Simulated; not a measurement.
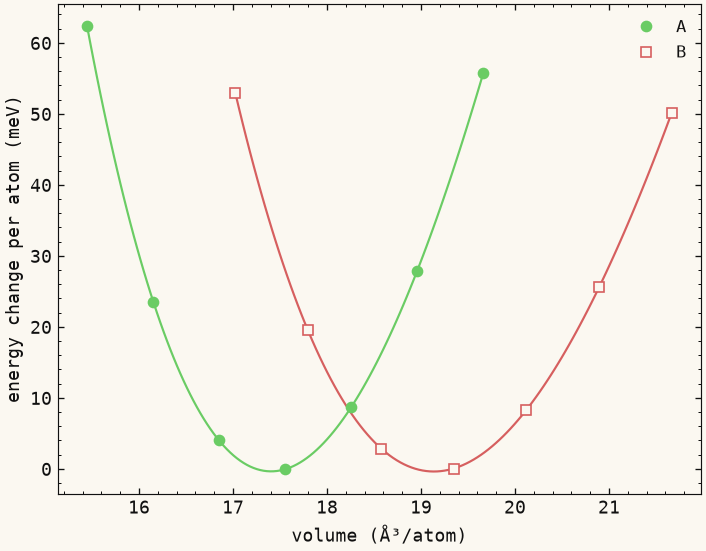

The figure compares two calculations of the energy against volume, each curve from its own zero. The first is for V, space group Fd-3m (No. 227).

The cell holds 2 atoms.

Calculation: plane-wave DFT, scalar-relativistic PAW made under PBE with cores redone for the functional, no dispersion; the given relaxed cell is scaled uniformly, energy at zero smearing counts from the unscaled cell, pressure at the given Fermi-Dirac smearing is positive in compression. Level: revPBE, no spin polarisation.

wave cutoff 420 eV; smearing width 0.1 eV; k mesh 11×11×11.

In the second, the level changes from revPBE to PBEsol, each curve being scaled from that level's own relaxed cell. The second calculation uses k mesh 12×12×12.

### Which of A and B is the second calculation, and what did the change do?

A. The equilibrium volume falls from 19.14 to 17.40 Å³/atom (−9.1 %) and the bulk modulus rises from 59.9 to 75.1 GPa (+25 %).

V0 and the bulk modulus come from third-order Birch–Murnaghan fits.

Wall times with 2 atoms in the input: PBEsol equation of state (7 runs), 0.83 to 1.6 s each on 2 threads of Arm Neoverse V2; revPBE equation of state (7 runs), 1 to 1.7 s each on 2 threads (processor not recorded). This isn't a like-for-like benchmark. Some hosts were shared, and the program was a development build.
